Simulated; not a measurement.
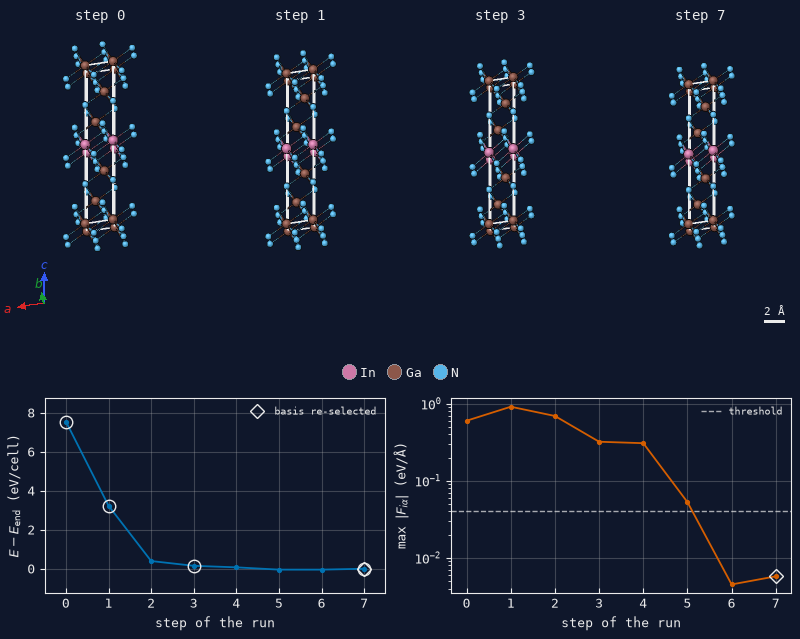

Frames of a relaxation of solid InGa$_{5}$N$_{6}$ (a generated structure, set up in P-3m1) (coarse preliminary run), marked on the history of the run. Style: ball-and-stick. Shown: the cell of the calculation, from a free direction.

Theory: DFT PBE, scalar-relativistic, plane waves, PAW. (plane-wave cutoff 420 eV; k-point mesh 6 × 6 × 1; occupations gaussian; smearing width 0.1 eV; no spin polarisation; cell and atoms relaxed; force threshold 0.04 eV/Å; at most 70 steps)

Question: Describe the path.

Answer: The largest moves relative to the cell, 0.20 Å, are those of N atoms. Largest moves by element: N 0.20 Å, Ga 0.13 Å. In stays in place. The drawn cell changes as follows: a = b 3.488 → 3.072 Å (−11.9 %), c 17.085 → 15.096 Å (−11.6 %); the volume changes by −31.4 %. Among the contacts that change: Ga–N 2.466 → 2.135 Å, Ga–N 2.466 → 2.156 Å, In–N 2.466 → 2.293 Å. Bond angles that change, for instance: N–In–N 90.0° → 84.1°, N–In–N 90.0° → 95.9°, In–N–In 90.0° → 84.1°. The space group stays P-3m1 (No. 164). Over 6 accepted moves (7 points after the start) the energy falls by 7.550 eV per cell of the calculation. Largest force component: 0.6 eV/Å at the start, 0.0058 eV/Å at the end. Pressure: −28.55 GPa at the start and −0.40 GPa at the end. The SCF was repeated once at an unchanged geometry on a basis and grid sized afresh for the cell, which shifted the energy by 45.9 meV per cell of the calculation at most. The run took 91 s on 1 thread of Intel(R) Xeon(R) Processor @ 2.50GHz (Skylake/Cascade Lake), on a shared host, peak memory 0.5 GiB. Energy changes below include the shifts from bases selected anew. From step 0 to 1: N atoms move most (0.03 Å), volume −13.9 %, energy −4.317 eV per cell of the calculation. From step 1 to 3: N atoms move most (0.23 Å), volume −20.8 %, energy −3.083 eV per cell of the calculation. From step 3 to 7: N atoms move most (0.05 Å), volume +0.5 %, energy −0.150 eV per cell of the calculation.

| step | E − E(0), meV/atom | largest force component, eV/Å | pressure, GPa | volume, Å³/atom | note |
| --- | --- | --- | --- | --- | --- |
| 0 | 0.00 | 0.6011 | -28.55 | 14.997 |  |
| 1 | -359.75 | 0.9131 | -24.18 | 12.915 |  |
| 2 | -596.19 | 0.6923 | -9.82 | 10.990 |  |
| 3 | -616.66 | 0.3208 | 1.09 | 10.224 |  |
| 4 | -623.14 | 0.3072 | 2.89 | 10.140 |  |
| 5 | -632.93 | 0.0528 | -0.04 | 10.282 |  |
| 6 | -632.95 | 0.0045 | 0.00 | 10.281 |  |
| 7 | -629.13 | 0.0058 | -0.40 | 10.281 | same geometry, new basis |
